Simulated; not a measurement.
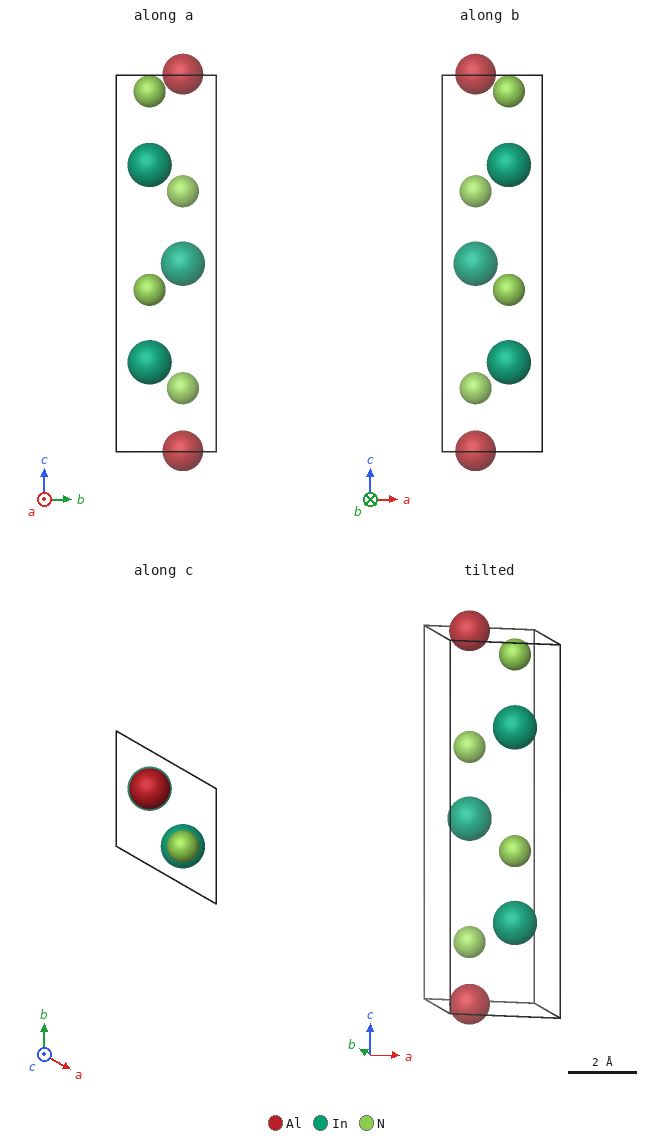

Drawn in the spheres-only manner and seen along the a axis, along the b axis, along the c axis and slightly off an axis. The conventional unit cell is drawn as a box.

Lattice parameters: a = 3.4297 Å, b = 3.4297 Å, c = 11.2086 Å, α = 90.000°, β = 90.000°, γ = 120.000°.

> Set out the cell and atoms as a CIF in P1 with every atom of the cell, with free fractional coordinates to two decimals.

```cif
data_structure
_symmetry_space_group_name_H-M 'P 1'
_symmetry_Int_Tables_number 1
_cell_length_a 3.4297
_cell_length_b 3.4297
_cell_length_c 11.2086
_cell_angle_alpha 90.000
_cell_angle_beta 90.000
_cell_angle_gamma 120.000
_cell_volume 114.18
loop_
_atom_site_label
_atom_site_type_symbol
_atom_site_fract_x
_atom_site_fract_y
_atom_site_fract_z
_atom_site_occupancy
Al1 Al 0.3333 0.6667 0.00 1
In1 In 0.3333 0.6667 0.50 1
In2 In 0.6667 0.3333 0.24 1
In3 In 0.6667 0.3333 0.76 1
N1 N 0.3333 0.6667 0.17 1
N2 N 0.3333 0.6667 0.69 1
N3 N 0.6667 0.3333 0.43 1
N4 N 0.6667 0.3333 0.96 1
```

The model was built from a structure type filled with these elements by a generator (whether the compound takes this form wasn't checked). The final geometry of a relaxation with the program, DFT, r2SCAN, plane waves, PAW is shown.

The r2SCAN relaxation behind this (8 atoms in its input) took 68 s of wall time on 2 threads of AMD EPYC 7R13 (Zen 3), with a peak memory of 0.82 GiB. Launch command: `dft run input.yaml --threads 2 --pin off --max-ram 29491MiB --backend cpu --events-out ev --progress --plain --runs-dir out`. The host was shared, and the program was a development build.
